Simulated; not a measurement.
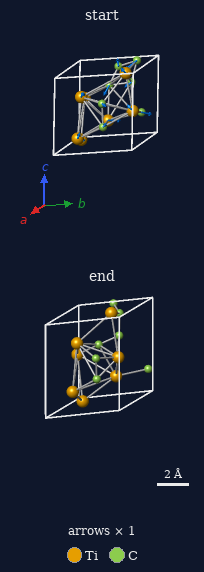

The structure of an amorphous cell of composition TiC (coarse preliminary run) before (top) and after (bottom) a relaxation, at one scale. The blue arrows give the displacements (the part carried along by the change of the cell is left out), at their true length.

A ball-and-stick model of the cell of the calculation, seen slightly off an axis.

Case: atoms packed at random at 1.00 times the crystal's volume.

Level of theory: DFT PBE, scalar-relativistic, plane waves, PAW. Settings: plane-wave cutoff 420 eV; k-point mesh 3 × 3 × 3; occupations gaussian; smearing width 0.1 eV; no spin polarisation; cell and atoms relaxed; force threshold 0.04 eV/Å; at most 70 steps.

Q: Summarise the run.

A: A C atom moves most relative to the cell: 1.05 Å along [2 −2 −1]. Largest moves by element: C 1.05 Å, Ti 1.01 Å. The volume changes by +13.7 %, with a 4.849 → 5.103 Å (+5.3 %), b 5.676 → 5.172 Å (−8.9 %), c 5.247 → 6.326 Å (+20.6 %), α 80.9° → 81.1°, β 92.9° → 94.7°, γ 89.0° → 100.6°. Among the contacts that change: C–C 1.506 → 3.149 Å, Ti–Ti 2.640 → 4.114 Å, C–C 1.744 → 3.160 Å, Ti–Ti 2.642 → 3.969 Å. New near contacts form: C–Ti (3.22 → 2.21 Å), Ti–Ti (3.87 → 3.15 Å), Ti–Ti (4.17 → 3.17 Å), Ti–Ti (4.18 → 3.20 Å). Near contacts open: C–C (1.51 → 2.38 Å), C–C (1.51 → 3.15 Å), Ti–Ti (2.64 → 3.97 Å), Ti–Ti (2.64 → 4.11 Å). Bond angles that change, for instance: Ti–C–C 107.7° → 172.1°, Ti–C–Ti 68.6° → 125.2°, Ti–C–C 162.4° → 112.7°. The energy falls by 994 meV per atom in 28 accepted moves (39 points after the start). The largest force component goes from 4.2 to 0.027 eV/Å. Pressure: 18.39 GPa at the start and −0.01 GPa at the end. The line search rejected the trial steps at points 9, 13, 18, 25, 28, 32, 34, 37 of the run, counted from 0. The SCF was repeated 3 times at an unchanged geometry on a basis and grid sized afresh for the cell, which shifted the energy by 10.3 meV per atom at most. The run took 3.2 min on 2 threads of Intel(R) Xeon(R) 6975P-C (Granite Rapids) (shared host), peak memory 0.54 GiB.

Limits of the set-up: the k-point mesh may be coarse for a cell with partly filled bands; the periodic images lie only 4.8 Å apart, so the values are limited by the cell's size.
